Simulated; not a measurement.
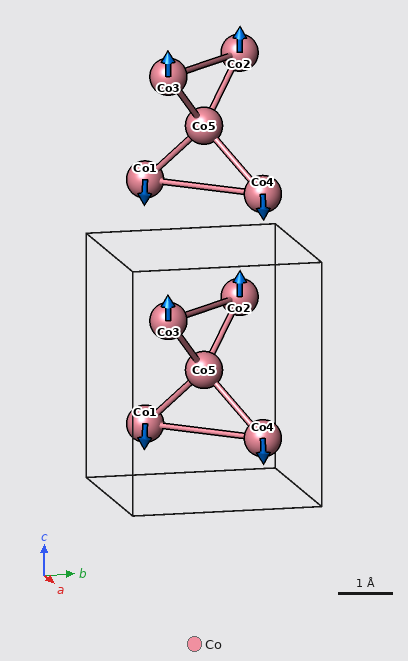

This is a relaxation of crystalline Co (built on the random type) (coarse preliminary run). The starting structure is drawn; blue arrows show the displacements (the part carried along by the change of the cell is left out), at their true length.

A ball-and-stick model of the cell of the calculation, repeated 1 × 1 × 2 with one cell outlined, seen slightly off an axis.

Case: random cell with space group P-42m (No. 111).

Computed with DFT PBE, scalar-relativistic, plane waves, PAW. Settings: plane-wave cutoff 420 eV; k-point mesh 6 × 6 × 4; occupations gaussian; smearing width 0.1 eV; collinear spin; cell and atoms relaxed; force threshold 0.04 eV/Å; at most 70 steps.

Q: What did the optimiser do to the structure, and how much energy did it gain?

A: The largest moves relative to the cell, 0.52 Å, are those of Co1, Co2, Co3 and Co4. Co1 goes along −c. Cell: a = b 3.649 → 3.388 Å (−7.1 %), c 4.678 → 5.688 Å (+21.6 %). Volume +4.9 %. Some distances before and after: Co1–Co5 1.741 → 2.292 Å, Co1–Co2 2.966 → 2.455 Å, Co1–Co2 (another image) 2.966 → 2.491 Å, Co1–Co4 2.580 → 2.359 Å. New near contacts form: Co1–Co2 (2.97 → 2.46 Å), Co1–Co3 (2.97 → 2.46 Å), Co2–Co4 (2.97 → 2.46 Å), Co3–Co4 (2.97 → 2.46 Å). Bond angles that change, for instance: Co1–Co5–Co4 95.6° → 64.1°, Co1–Co5–Co2 116.8° → 135.9°, Co4–Co1–Co5 137.8° → 122.0°. The space group stays P-42m (No. 111). Over 9 accepted moves (11 points after the start) the energy falls by 1826 meV per atom. Largest force component: 7.6 eV/Å at the start, 0.038 eV/Å at the end. Pressure: 45.04 GPa at the start and −0.07 GPa at the end. The SCF was repeated twice at an unchanged geometry on a basis and grid sized afresh for the cell, which shifted the energy by 22.1 meV per atom at most. The run took of the order of 6 core-minutes on a shared host.
